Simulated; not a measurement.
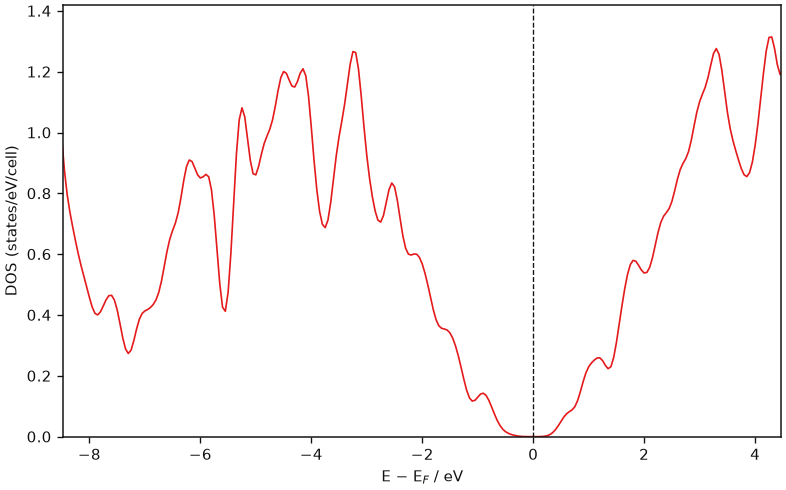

Density of states. Energies are counted from the Fermi level. The curve is built from the levels of the k mesh with Gaussians 0.3 eV wide, which also blur the band edges.

Calculation on BP, space group Imm2 (No. 44), 2 atoms in the cell, zincblende type, shear (xy) strain +3.6%.

Computed with an electronic-structure code: DFT, PBE, plane waves, PAW, no spin polarisation, 10×10×10 k mesh, 420 eV cutoff.

Metal or insulator, going by the density of states?

There is a gap; over the k points computed it is 0.94 eV (indirect; the smallest direct gap is 2.96 eV).

Timing: the PBE single point behind this (2 atoms in its input) needed 1.6 s (wall time) on 4 threads (processor not recorded). The program was a development build.
